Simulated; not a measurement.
SiB$_{9}$H$_{4}$N$_{9}$: geometry relaxation (part 1 of 2)

The run: geometry relaxation of SiB$_{9}$H$_{4}$N$_{9}$ (slab, 23 atoms in the cell). Method and program: DFT LDA, scalar-relativistic, plane waves, PAW, PAW set soft_1, no spin polarisation.

It belongs to a series of runs on one base structure; here: end point A relaxed. Figures and captions count atoms from 1; the log counts them from 0 in places.

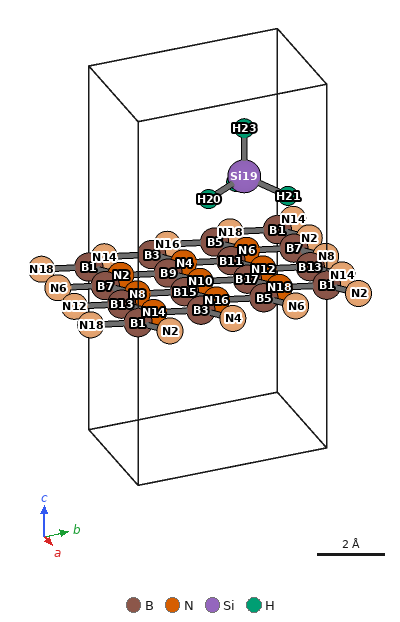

*The structure as given in the input (ball-and-stick view of the cell of the calculation, with the vacuum cut short, seen slightly off an axis; neighbours outside the cell are drawn fainter; atoms are numbered from 1 in the order of the input).*

Near neighbours in the crystal (not all of them lie inside the picture): B has 3 N at 1.45 Å; N has 3 B at 1.45 Å; Si has 4 H at 1.48 Å; H has 1 Si at 1.48 Å.

Results in brief

```json
{"quantity": "outcome", "value": "converged"}
{"quantity": "electrons treated", "value": "80"}
{"quantity": "free energy", "value": "−5407.2647 eV"}
{"quantity": "Fermi energy", "value": "−0.500 eV"}
{"quantity": "final volume", "value": "589.25 Å³"}
{"quantity": "largest force (length of the vector) at the end", "value": "0.014 eV/Å"}
{"quantity": "hardware", "value": "1 thread of AMD EPYC (Zen 3), 64 GiB of memory available, shared host"}
{"quantity": "wall time", "value": "48 s"}
{"quantity": "peak memory", "value": "0.69 GiB"}
```

Notes

The program warns: the PAW datasets were made with another functional.

Input
```yaml
crystal:
  lattice:
    - [7.53, 0.0, 0.0]
    - [-3.765, 6.521171, 0.0]
    - [0.0, 0.0, 12.0]
  atoms:
    - { symbol: B, position: [0.0, 0.0, 0.0833333] }
    - { symbol: "N", position: [0.2222222, 0.1111111, 0.0833333] }
    - { symbol: B, position: [0.0, 0.3333333, 0.0833333] }
    - { symbol: "N", position: [0.2222222, 0.4444444, 0.0833333] }
    - { symbol: B, position: [0.0, 0.6666667, 0.0833333] }
    - { symbol: "N", position: [0.2222222, 0.7777778, 0.0833333] }
    - { symbol: B, position: [0.3333333, 0.0, 0.0833333] }
    - { symbol: "N", position: [0.5555556, 0.1111111, 0.0833333] }
    - { symbol: B, position: [0.3333333, 0.3333333, 0.0833333] }
    - { symbol: "N", position: [0.5555556, 0.4444444, 0.0833333] }
    - { symbol: B, position: [0.3333333, 0.6666667, 0.0833333] }
    - { symbol: "N", position: [0.5555556, 0.7777778, 0.0833333] }
    - { symbol: B, position: [0.6666667, 0.0, 0.0833333] }
    - { symbol: "N", position: [0.8888889, 0.1111111, 0.0833333] }
    - { symbol: B, position: [0.6666667, 0.3333333, 0.0833333] }
    - { symbol: "N", position: [0.8888889, 0.4444444, 0.0833333] }
    - { symbol: B, position: [0.6666667, 0.6666667, 0.0833333] }
    - { symbol: "N", position: [0.8888889, 0.7777778, 0.0833333] }
    - { symbol: Si, position: [0.4345273, 0.710668, 0.31] }
    - { symbol: H, position: [0.429676, 0.522946, 0.26893] }
    - { symbol: H, position: [0.6220966, 0.893367, 0.26893] }
    - { symbol: H, position: [0.2518043, 0.7154919, 0.26893] }
    - { symbol: H, position: [0.4345273, 0.710668, 0.4333333] }
basis:
  ecutwfc: 420.0
kpoints:
  mp_grid: { grid: [2, 2, 1] }
hamiltonian:
  xc: lda
  pseudopotentials: { kind: paw, paw: { folder: soft_1 } }
scf:
  occupations: { method: gaussian, width: 0.05 }
  lower_state_search: "off"
relax:
  f_tol: 0.03
  max_steps: 60
  adjacent_minimum: "off"
```

Run as:
```bash
dft run input.yaml --threads 1 --pin off --max-ram 3072MiB --backend cpu --events-out ev --progress --plain --runs-dir out
```

What the program printed
```
Warning: [file] the record states the generating functional pbe (its physics header spells it `PBE`), which answers neither for hamiltonian.xc's functional nor for the lda family's — results may be inconsistent (PPs are generated against a specific XC)
Warning: [file] the record states the generating functional pbe (its physics header spells it `PBE`), which answers neither for hamiltonian.xc's functional nor for the lda family's — results may be inconsistent (PPs are generated against a specific XC)
Warning: [file] the record states the generating functional pbe (its physics header spells it `PBE`), which answers neither for hamiltonian.xc's functional nor for the lda family's — results may be inconsistent (PPs are generated against a specific XC)
Warning: [file] the record states the generating functional pbe (its physics header spells it `PBE`), which answers neither for hamiltonian.xc's functional nor for the lda family's — results may be inconsistent (PPs are generated against a specific XC)
Engine: dft, x86_64-unknown-linux-gnu
Pseudopotentials: kind: paw
Pseudopotential: B, paw, valence charge 3, recommended cutoff 420 eV (normal), [file]
Pseudopotential: N, paw, valence charge 5, recommended cutoff 420 eV (normal), [file]
Pseudopotential: Si, paw, valence charge 4, recommended cutoff 420 eV (normal), [file]
Pseudopotential: H, paw, valence charge 1, recommended cutoff 420 eV (normal), [file]
Functional definition: SPW92
  exchange = slater_x
  correlation = pw_c
Crystal: 23 atoms, lattice volume = 589.253 Å³
Basis set: ecut = 420 eV, 11561 PW (Γ)
Bands: 63, of which v1, the nominal top of the filled ones, is band 40 counted from 1 (39 counted from 0)
Symmetry: 1 space group operations
Space group: P1 (ITA 1), of the structure as read, at distance tolerance 8.4e-5 Å
k-points: 4
Non-local potential: B, projectors of the file, l = 0: 2, l = 1: 2, l = 2: 1
Non-local potential: N, projectors of the file, l = 0: 2, l = 1: 2, l = 2: 1
Non-local potential: Si, projectors of the file, l = 0: 2, l = 1: 2, l = 2: 1
Non-local potential: H, projectors of the file, l = 0: 2, l = 1: 1
PAW form: soft (Blöchl's): semilocal exchange-correlation on the pseudo side does not see the compensation charge
PAW frozen core: B, regenerated for the run's functional, and the local potential with it (the file was generated under x = pbe(κ = 0.804, μ = 0.2195149727645171), c = pbe(β = 0.06672455060314922))
PAW frozen core: N, regenerated for the run's functional, and the local potential with it (the file was generated under x = pbe(κ = 0.804, μ = 0.2195149727645171), c = pbe(β = 0.06672455060314922))
PAW frozen core: Si, regenerated for the run's functional, and the local potential with it (the file was generated under x = pbe(κ = 0.804, μ = 0.2195149727645171), c = pbe(β = 0.06672455060314922))
PAW one-centre angular grid: B, 110 points (default); XC on 64 Gauss nodes
PAW one-centre angular grid: N, 110 points (default); XC on 64 Gauss nodes
PAW one-centre angular grid: Si, 110 points (default); XC on 64 Gauss nodes
PAW one-centre angular grid: H, 110 points (default); XC on 64 Gauss nodes
Initial density: superposition of atomic densities (neutral atoms: chi_scale 0, normalization atom)
Initial wavefunctions: pseudopotential atomic-orbital guess
Functional: x = slater, c = lda
SCF iter   1: F=—  HF=-5424.851995 eV  |F-HF|=—  |Δ(HF+E_count)|=         —  Δρ=9.04e-2  dr2=4.83e1  ethr=3.10e-3  ⟨swp⟩=8.0  Hψ=1351  notcnv=0  defer=33
preconditioner: auto → Resta (q_TF=auto, 1.956 Å⁻¹)  ε∞=1.7  [insulator: Δε(μ)=5.673 eV  Ē_g=16.342 eV  σ=0.050 eV  W_gap=1.00  n_scr=72 (ndim 8)  ℏωp=13.7 eV  f_vac=0.549  D(μ)=0.00/eV (n_scr^D=0)  ε∞_Penn≈1.7  vacuum switching on, ρ_ref=1.9e-2 e/Å³]
SCF iter   2: F=—  HF=-5408.864225 eV  |F-HF|=—  |Δ(HF+E_count)|=    1.60e1  Δρ=3.80e-2  dr2=5.26e0  ethr=3.10e-3  ⟨swp⟩=3.0  Hψ=618  notcnv=0  defer=71
SCF iter   3: F=—  HF=-5407.152578 eV  |F-HF|=—  |Δ(HF+E_count)|=    1.71e0  Δρ=1.35e-2  dr2=8.77e-1  ethr=3.10e-3  ⟨swp⟩=2.2  Hψ=475  notcnv=0  defer=71
SCF iter   4: F=—  HF=-5406.831561 eV  |F-HF|=—  |Δ(HF+E_count)|=   3.21e-1  Δρ=1.76e-3  dr2=8.02e-3  ethr=1.10e-3  ⟨swp⟩=3.2  Hψ=357  notcnv=0  defer=71
SCF iter   5: F=—  HF=-5406.832035 eV  |F-HF|=—  |Δ(HF+E_count)|=   4.74e-4  Δρ=3.74e-4  dr2=9.30e-4  ethr=1.00e-5  ⟨swp⟩=4.0  Hψ=506  notcnv=0  defer=63
SCF iter   6: F=—  HF=-5406.831872 eV  |F-HF|=—  |Δ(HF+E_count)|=   1.63e-4  Δρ=1.25e-4  dr2=1.08e-4  ethr=1.16e-6  ⟨swp⟩=2.0  Hψ=371  notcnv=0  defer=63
SCF iter   7: F=-5406.831857 eV  HF=-5406.831857 eV  |F-HF|=1.46e-8  |Δ(HF+E_count)|=   1.46e-5  Δρ=3.19e-5  dr2=5.14e-6  ethr=2.81e-8  ⟨swp⟩=3.0  Hψ=922  notcnv=0
SCF 1 converged in 7 iterations: F = -5406.831857 eV  dr2 = 5.14e-6
  greatest PAW one-centre occupation: 0.793 electrons in one spin orbital (limit 2), on the N atom at site 11 (counted from 0), in its partial waves of l = 0
relax step   1: F+E_penalty+E_count = -5406.83185737 eV  Δ(F+E_penalty+E_count) = +0.000e0 eV  max|allowed force component| = 7.645e-1 eV/Å  Δτ_max = 0.0000 Å  (7 SCF iters, dr2 threshold 2.25e-5 eV, accepted)
Initial density: handed on by an earlier stage of this run
Initial wavefunctions: those handed on with the density
iter 1 solved again at ethr=7.50e-4 eV; its pass at ethr=3.10e-3 eV (dr2=6.00e-1 eV) is discarded
SCF iter   1: F=—  HF=-5407.298648 eV  |F-HF|=—  |Δ(HF+E_count)|=         —  Δρ=1.15e-2  dr2=6.04e-1  ethr=7.50e-4  ⟨swp⟩=1.5  Hψ=1376  notcnv=0  defer=58
preconditioner: auto → Resta (q_TF=auto, 1.956 Å⁻¹)  ε∞=2.0  [insulator: Δε(μ)=4.398 eV  Ē_g=13.800 eV  σ=0.050 eV  W_gap=1.00  n_scr=72 (ndim 8)  ℏωp=13.7 eV  f_vac=0.590  D(μ)=0.00/eV (n_scr^D=0)  ε∞_Penn≈2.0  vacuum switching on, ρ_ref=1.4e-2 e/Å³]
SCF iter   2: F=—  HF=-5407.135905 eV  |F-HF|=—  |Δ(HF+E_count)|=   1.63e-1  Δρ=4.90e-3  dr2=7.29e-2  ethr=7.50e-4  ⟨swp⟩=3.0  Hψ=352  notcnv=0  defer=58
SCF iter   3: F=—  HF=-5407.120501 eV  |F-HF|=—  |Δ(HF+E_count)|=   1.54e-2  Δρ=1.19e-3  dr2=4.40e-3  ethr=9.11e-5  ⟨swp⟩=2.0  Hψ=404  notcnv=0  defer=59
SCF iter   4: F=—  HF=-5407.120066 eV  |F-HF|=—  |Δ(HF+E_count)|=   4.35e-4  Δρ=2.11e-4  dr2=2.20e-4  ethr=5.50e-6  ⟨swp⟩=2.0  Hψ=302  notcnv=0  defer=59
SCF iter   5: F=—  HF=-5407.120042 eV  |F-HF|=—  |Δ(HF+E_count)|=   2.48e-5  Δρ=8.54e-5  dr2=3.95e-5  ethr=2.75e-7  ⟨swp⟩=2.0  Hψ=353  notcnv=0  defer=59
SCF iter   6: F=-5407.120035 eV  HF=-5407.120035 eV  |F-HF|=3.92e-7  |Δ(HF+E_count)|=   6.68e-6  Δρ=1.73e-5  dr2=1.38e-6  ethr=4.57e-8  ⟨swp⟩=4.0  Hψ=748  notcnv=0
SCF 2 converged in 6 iterations: F = -5407.120035 eV  dr2 = 1.38e-6
  greatest PAW one-centre occupation: 0.792 electrons in one spin orbital (limit 2), on the N atom at site 11 (counted from 0), in its partial waves of l = 0
relax step   2: F+E_penalty+E_count = -5407.12003540 eV  Δ(F+E_penalty+E_count) = -2.882e-1 eV  max|allowed force component| = 2.459e-1 eV/Å  Δτ_max = 0.1949 Å  (6 SCF iters, dr2 threshold 3.65e-5 eV, accepted)
iter 1 solved again at ethr=8.62e-4 eV; its pass at ethr=3.10e-3 eV (dr2=6.89e-1 eV) is discarded
[...]
preconditioner: auto → Resta (q_TF=auto, 1.956 Å⁻¹)  ε∞=2.0  [insulator: Δε(μ)=4.457 eV  Ē_g=13.700 eV  σ=0.050 eV  W_gap=1.00  n_scr=72 (ndim 8)  ℏωp=13.7 eV  f_vac=0.585  D(μ)=0.00/eV (n_scr^D=0)  ε∞_Penn≈2.0  vacuum switching on, ρ_ref=1.4e-2 e/Å³]
  greatest PAW one-centre occupation: 0.792 electrons in one spin orbital (limit 2), on the N atom at site 5 (counted from 0), in its partial waves of l = 0
relax step   3: F+E_penalty+E_count = -5407.21820203 eV  Δ(F+E_penalty+E_count) = -9.817e-2 eV  max|allowed force component| = 1.186e-1 eV/Å  Δτ_max = 0.1970 Å  (6 SCF iters, dr2 threshold 3.78e-6 eV, accepted)
preconditioner: auto → Resta (q_TF=auto, 1.956 Å⁻¹)  ε∞=2.0  [insulator: Δε(μ)=4.490 eV  Ē_g=13.683 eV  σ=0.050 eV  W_gap=1.00  n_scr=72 (ndim 8)  ℏωp=13.7 eV  f_vac=0.584  D(μ)=0.00/eV (n_scr^D=0)  ε∞_Penn≈2.0  vacuum switching on, ρ_ref=1.4e-2 e/Å³]
relax step   4: F+E_penalty+E_count = -5407.24783549 eV  Δ(F+E_penalty+E_count) = -2.963e-2 eV  max|allowed force component| = 1.554e-1 eV/Å  Δτ_max = 0.2000 Å  (7 SCF iters, dr2 threshold 1.46e-6 eV, accepted)
preconditioner: auto → Resta (q_TF=auto, 1.956 Å⁻¹)  ε∞=2.0  [insulator: Δε(μ)=4.495 eV  Ē_g=13.688 eV  σ=0.050 eV  W_gap=1.00  n_scr=72 (ndim 8)  ℏωp=13.7 eV  f_vac=0.585  D(μ)=0.00/eV (n_scr^D=0)  ε∞_Penn≈2.0  vacuum switching on, ρ_ref=1.4e-2 e/Å³]
relax step   5: F+E_penalty+E_count = -5407.25604745 eV  Δ(F+E_penalty+E_count) = -8.212e-3 eV  max|allowed force component| = 1.178e-1 eV/Å  Δτ_max = 0.1259 Å  (6 SCF iters, dr2 threshold 5.62e-6 eV, accepted)
preconditioner: auto → Resta (q_TF=auto, 1.956 Å⁻¹)  ε∞=2.0  [insulator: Δε(μ)=4.501 eV  Ē_g=13.690 eV  σ=0.050 eV  W_gap=1.00  n_scr=72 (ndim 8)  ℏωp=13.7 eV  f_vac=0.585  D(μ)=0.00/eV (n_scr^D=0)  ε∞_Penn≈2.0  vacuum switching on, ρ_ref=1.4e-2 e/Å³]
relax step   6: F+E_penalty+E_count = -5407.26003358 eV  Δ(F+E_penalty+E_count) = -3.986e-3 eV  max|allowed force component| = 4.011e-2 eV/Å  Δτ_max = 0.1128 Å  (5 SCF iters, dr2 threshold 7.97e-6 eV, accepted)
preconditioner: auto → Resta (q_TF=auto, 1.956 Å⁻¹)  ε∞=2.0  [insulator: Δε(μ)=4.499 eV  Ē_g=13.691 eV  σ=0.050 eV  W_gap=1.00  n_scr=72 (ndim 8)  ℏωp=13.7 eV  f_vac=0.585  D(μ)=0.00/eV (n_scr^D=0)  ε∞_Penn≈2.0  vacuum switching on, ρ_ref=1.4e-2 e/Å³]
relax step   7: F+E_penalty+E_count = -5407.26130724 eV  Δ(F+E_penalty+E_count) = -1.274e-3 eV  max|allowed force component| = 5.744e-2 eV/Å  Δτ_max = 0.0388 Å  (6 SCF iters, accepted)
preconditioner: auto → Resta (q_TF=auto, 1.956 Å⁻¹)  ε∞=2.0  [insulator: Δε(μ)=4.498 eV  Ē_g=13.695 eV  σ=0.050 eV  W_gap=1.00  n_scr=72 (ndim 8)  ℏωp=13.7 eV  f_vac=0.586  D(μ)=0.00/eV (n_scr^D=0)  ε∞_Penn≈2.0  vacuum switching on, ρ_ref=1.4e-2 e/Å³]
relax step   8: F+E_penalty+E_count = -5407.26248023 eV  Δ(F+E_penalty+E_count) = -1.173e-3 eV  max|allowed force component| = 4.115e-2 eV/Å  Δτ_max = 0.0651 Å  (6 SCF iters, accepted)
relax step   9: F+E_penalty+E_count = -5407.26361305 eV  Δ(F+E_penalty+E_count) = -1.133e-3 eV  max|allowed force component| = 2.295e-2 eV/Å  Δτ_max = 0.0739 Å  (6 SCF iters, accepted)
preconditioner: auto → Resta (q_TF=auto, 1.956 Å⁻¹)  ε∞=2.0  [insulator: Δε(μ)=4.497 eV  Ē_g=13.695 eV  σ=0.050 eV  W_gap=1.00  n_scr=72 (ndim 8)  ℏωp=13.7 eV  f_vac=0.586  D(μ)=0.00/eV (n_scr^D=0)  ε∞_Penn≈2.0  vacuum switching on, ρ_ref=1.4e-2 e/Å³]
relax step  10: F+E_penalty+E_count = -5407.26444522 eV  Δ(F+E_penalty+E_count) = -8.322e-4 eV  max|allowed force component| = 3.984e-2 eV/Å  Δτ_max = 0.1246 Å  (7 SCF iters, accepted)
preconditioner: auto → Resta (q_TF=auto, 1.956 Å⁻¹)  ε∞=2.0  [insulator: Δε(μ)=4.499 eV  Ē_g=13.687 eV  σ=0.050 eV  W_gap=1.00  n_scr=72 (ndim 8)  ℏωp=13.7 eV  f_vac=0.586  D(μ)=0.00/eV (n_scr^D=0)  ε∞_Penn≈2.0  vacuum switching on, ρ_ref=1.4e-2 e/Å³]
relax step  11: F+E_penalty+E_count = -5407.26470720 eV  Δ(F+E_penalty+E_count) = -2.620e-4 eV  max|allowed force component| = 1.424e-2 eV/Å  Δτ_max = 0.0166 Å  (6 SCF iters, accepted)
```

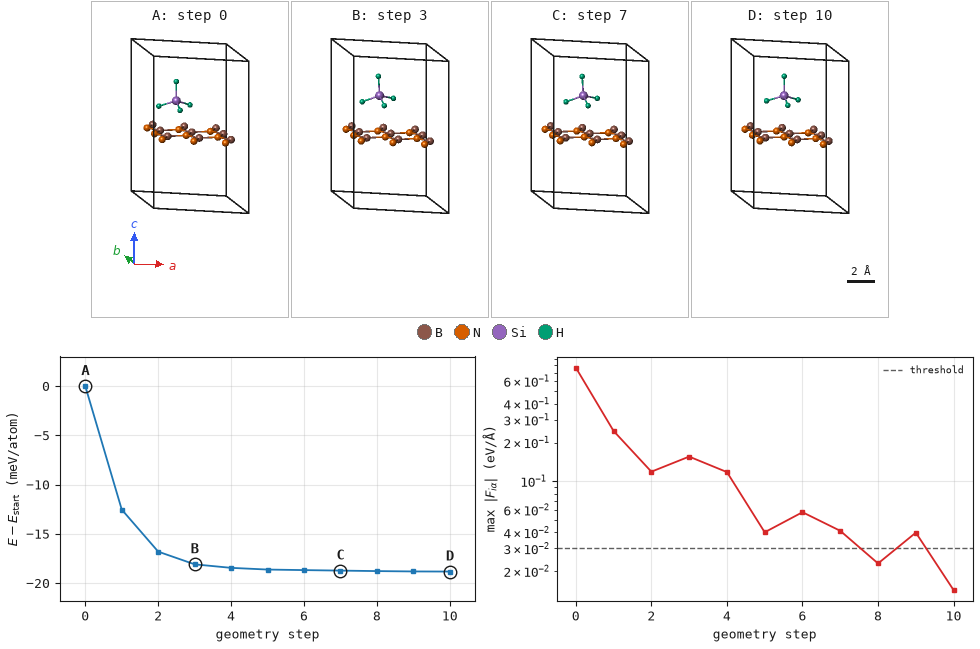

*Frames of the relaxation (ball-and-stick view of the cell of the calculation, with the vacuum cut short (origin shifted), seen slightly off an axis) above the curves, on which the letters mark them (the first geometry is step 0 here and step 1 in the log).*

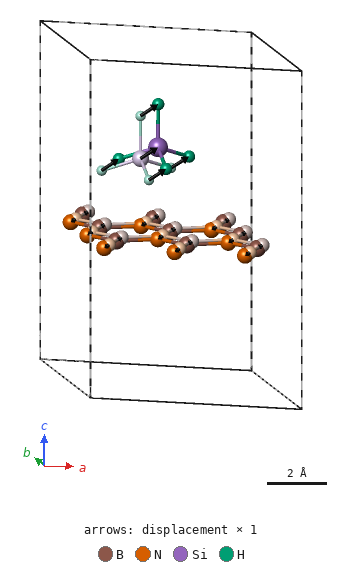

*Start (faint) and end (solid) with the displacements as black arrows, at true length (ball-and-stick view of the cell of the calculation, with the vacuum cut short (origin shifted), seen slightly off an axis).*

Over 10 geometry steps the energy falls by 18.8 meV per atom. The largest force component goes from 0.76 to 0.014 eV/Å. The largest moves, 0.73 Å, are those of H21 and H23. Largest moves by element: H 0.73 Å, Si 0.72 Å, N 0.20 Å, B 0.20 Å. The lattice vectors keep their values. Distances before and after: Si19–H20 1.480 → 1.494 Å. (Atoms are counted from 1 in the order of the input.)

```
Free energy (F): -5407.264707 eV
Harris-Foulkes:  -5407.264707 eV  (|F-HF|=7.85e-10)
Internal energy: -5407.264707 eV  (E = F + TS)
E sigma→0 (E₀):  -5407.264707 eV
Fermi energy:    -0.499920 eV
--- Per-component energies (eV) ---
  E_band       = -757.332189
  E_kinetic    = 1715.640572
  E_local      = -16069.355882  (includes V_loc(G=0)·N_el)
  E_nonlocal   = 431.145511
  E_hartree    = 7249.460377
  E_xc         = -904.293436
  E_vxc        = -1101.797161  (∫ρ·V_xc dr)
[...]
  E_paw        = -2214.248927  (= ΣΔE_a)
  E_vpaw       = -231.887768  (= ΣTr[D̂ρ^β])
  E_aug_tail   = 0.004209  (compensation charges beyond the density's cutoff)
  E_ewald      = 4383.165634
  E_core_change = 1.217235  (= ΣΔE_core)
  E_smearing   = -0.000000  (= −TS)
  E_closure    = 0.000000  (closes the sum)
  Σ components = -5407.264707   (vs F -5407.264707, Δ=0.00e0)
--- Forces (eV/Å), atoms counted from 1 ---
  atom   1  B     -0.00095883    -0.00108333    -0.00112990
  atom   2  N      0.00027591    -0.00136424    -0.00125630
  atom   3  B      0.00226987     0.00127331    -0.00175628
  atom   4  N     -0.00100046    -0.00212673     0.00007843
  atom   5  B      0.00133160     0.00115454    -0.00129255
  atom   6  N      0.00106666    -0.00362262     0.00367015
  atom   7  B      0.00194563    -0.00101721    -0.00001734
  atom   8  N     -0.00143800     0.00290257    -0.00173415
  atom   9  B     -0.00104240     0.00213244    -0.00042378
  atom  10  N      0.00013697     0.00177382     0.00426418
  atom  11  B      0.00665154     0.00376614    -0.00255221
  atom  12  N     -0.00417227     0.00427465     0.00743870
  atom  13  B      0.00010977    -0.00808928     0.00345924
  atom  14  N      0.00091467     0.00092304    -0.00043977
  atom  15  B     -0.00078333    -0.00192612    -0.00533362
  atom  16  N     -0.00037932    -0.00061481    -0.00003802
  atom  17  B     -0.00575306     0.00117049     0.00249952
  atom  18  N      0.00136295    -0.00061369    -0.00151573
  atom  19  Si     0.00448272     0.00630013     0.00663058
  atom  20  H     -0.00579865     0.00448448     0.00199178
  atom  21  H     -0.00531473    -0.01231192     0.00466789
  atom  22  H      0.00579916     0.00225808    -0.00053907
  atom  23  H      0.00022637     0.00033933    -0.01413066
  max |Σ_I F_I| component: 2.54e-3 eV/Å
```
